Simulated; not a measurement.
Ac

```
Ac
1.0
     5.66738    0.00000    0.00000
     0.00000    5.66738    0.00000
     0.00000    0.00000    5.66738
Ac
4
Direct
  0.00000 0.00000 0.00000
  0.50000 0.50000 0.00000
  0.50000 0.00000 0.50000
  0.00000 0.50000 0.50000
```

Space group Fm-3m; computed without spin polarisation.

Theory: DFT PBE, scalar-relativistic, plane waves, PAW.

**Predict the electron localisation function between the atoms.**

Ac–Ac (4.01 Å): the ELF is about 0.15 at the midpoint: no shared electron pair shows on this line.

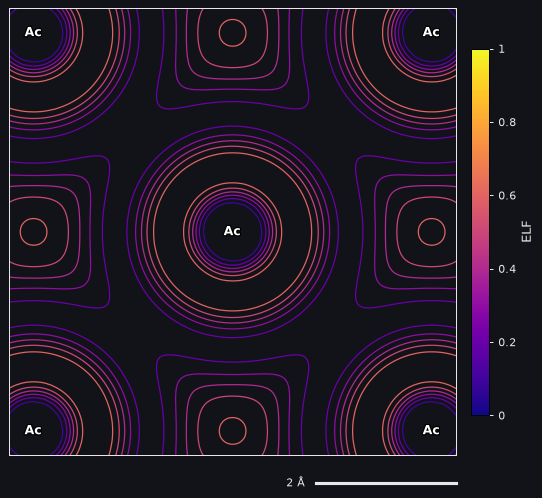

Computed electron localisation function on the (010) plane of the conventional cell. 

In a PAW calculation such maps are meaningful between the atoms, not at the nuclei.

The PBE single point behind this took 4.1 s on 2 threads of Arm Neoverse V2, with a peak memory of 0.45 GiB. The host was shared, so the time is rough. The program was a development build.
